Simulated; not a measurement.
## Electronic structure of FeSi₁₆ (cell with a defect) in real space

The calculation's input:

```
crystal:
  lattice:
    - [0.0, 5.43, 5.43]
    - [5.43, 0.0, 5.43]
    - [5.43, 5.43, 0.0]
  atoms:
    - { symbol: Si, position: [0.0, 0.0, 0.0] }
    - { symbol: Si, position: [0.125, 0.125, 0.125] }
    - { symbol: Si, position: [0.0, 0.0, 0.5] }
    - { symbol: Si, position: [0.125, 0.125, 0.625] }
    - { symbol: Si, position: [0.0, 0.5, 0.0] }
    - { symbol: Si, position: [0.125, 0.625, 0.125] }
    - { symbol: Si, position: [0.0, 0.5, 0.5] }
    - { symbol: Si, position: [0.125, 0.625, 0.625] }
    - { symbol: Si, position: [0.5, 0.0, 0.0] }
    - { symbol: Si, position: [0.625, 0.125, 0.125] }
    - { symbol: Si, position: [0.5, 0.0, 0.5] }
    - { symbol: Si, position: [0.625, 0.125, 0.625] }
    - { symbol: Si, position: [0.5, 0.5, 0.0] }
    - { symbol: Si, position: [0.625, 0.625, 0.125] }
    - { symbol: Si, position: [0.5, 0.5, 0.5] }
    - { symbol: Si, position: [0.625, 0.625, 0.625] }
    - { symbol: Fe, position: [0.38148141, 0.868566, 0.38522867], spin: 2.5 }
magnetization:
  spin_polarized: true
basis:
  ecutwfc: 500.0
kpoints:
  mp_grid: { grid: [2, 2, 2] }
hamiltonian:
  xc: r2scan
  pseudopotentials: { kind: paw, paw: { folder: soft_1 } }
scf:
  occupations: { method: gaussian, width: 0.05 }
  lower_state_search: "off"
relax:
  f_tol: 0.03
  max_steps: 60
  adjacent_minimum: "off"
output:
  write_density: true
  write_potential: true
  elf: true
  volumetric_format: npy
```

Run with:

```sh
dft run input.yaml --threads 4 --pin off --max-ram 10240MiB --backend cpu --events-out ev --progress --plain --runs-dir out
```

The fields are those of the run's last geometry, not of the input's.

The SCF solution may not be the lowest one; PAW files of the earlier set (soft_1); spin-polarised.

The calculation used DFT r2SCAN, scalar-relativistic, plane waves, PAW.

The density is the valence pseudo-density of a PAW calculation; it isn't the true density close to the nuclei.

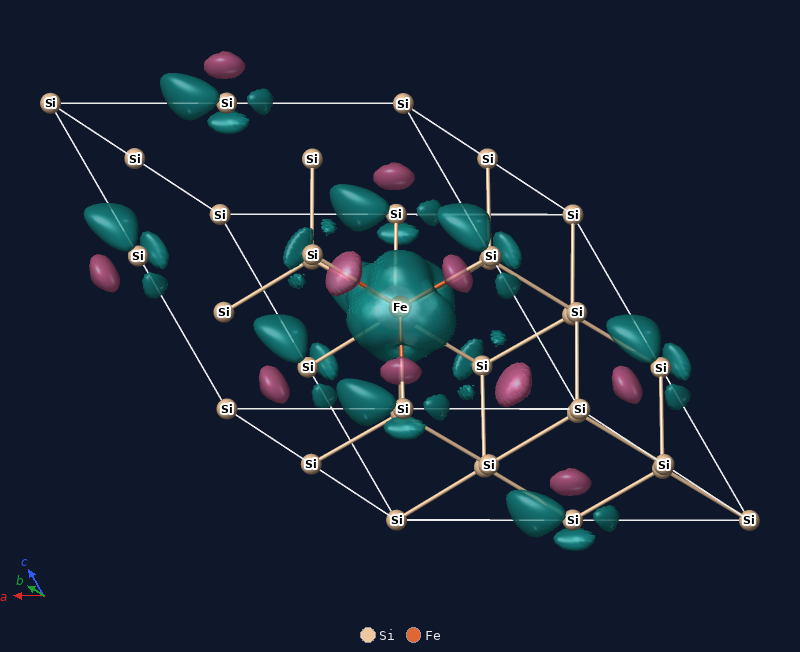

Figure 1. Isosurfaces of the spin density (up minus down) at +0.015 (teal) and −0.015 e/Å³ (pink), seen at an oblique angle. Sticks mark near contacts.

> Describe the spin distribution.

The largest spin moments sit on Fe: +2.0 μB in one cell of 17 atoms: a single local moment. The cell of the calculation (17 atoms) carries 2.2 μB of net spin moment.

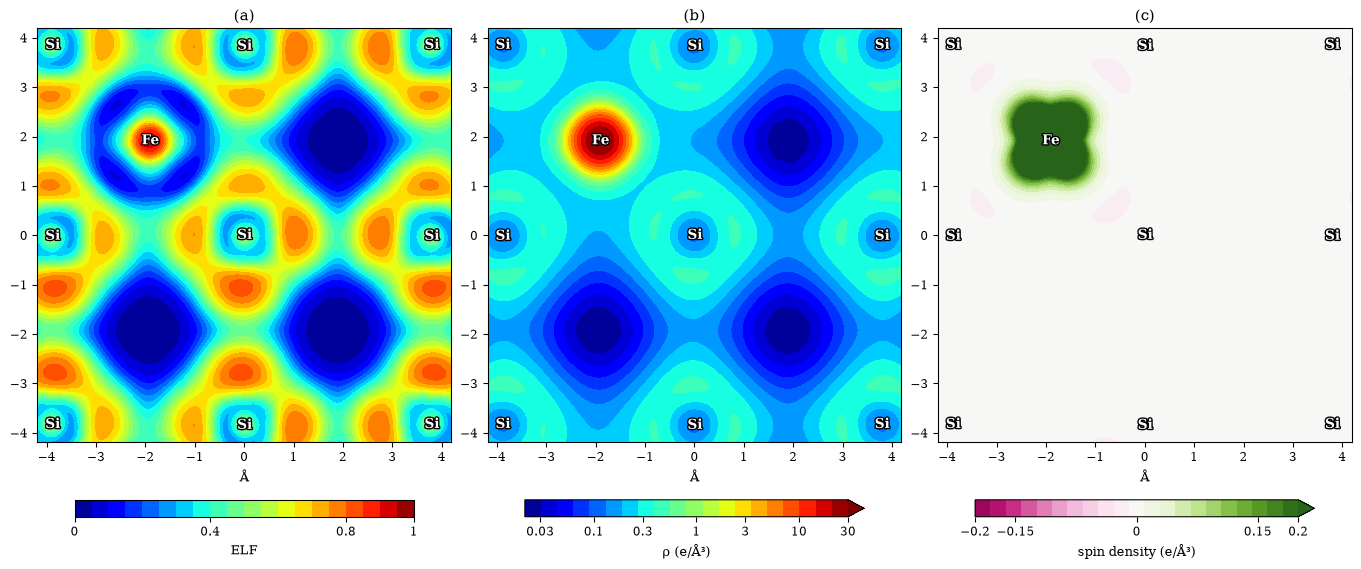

Figure 2. (a) electron localisation function; (b) valence electron density; (c) spin density on the (101) plane of the calculation cell.

> What do the fields say about this system?

The plane passes through Si and Fe nuclei.
Between the atoms the lowest density in this plane is 0.02 e/Å³.
The features right at Fe lie inside the PAW spheres, where the map follows smoothed inner orbitals and isn't to be read closely.

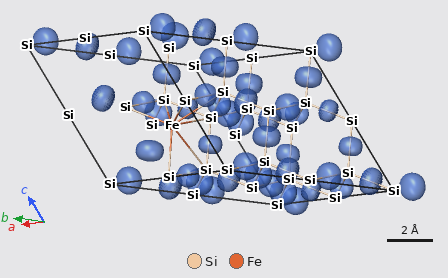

Figure 3. Isosurface of the ELF at 0.85 (blue), seen at an oblique angle. Only the valence region is drawn (cores and ρ < 0.01 e/Å³ removed). Sticks mark near contacts.

> What do the ELF domains correspond to?

At this value the surface marks out 32 regions between bonded Si–Si atoms, counted in one cell of 17 atoms. Regions shared between cells count once.


Si–Si (2.33 Å): the ELF peaks at about 0.95 between the atoms. Fe–Si (2.36 Å): the ELF peaks at about 0.60 in the valence shell of Si, 0.9 Å from its nucleus, and is about 0.45 at the midpoint.

Timing: the r2SCAN relaxation behind this (17 atoms in its input) took 3 min of wall time on 4 threads of AMD EPYC 9R45 (Zen 5), with a peak memory of 2.1 GiB. The host was shared, and the program was a development build.
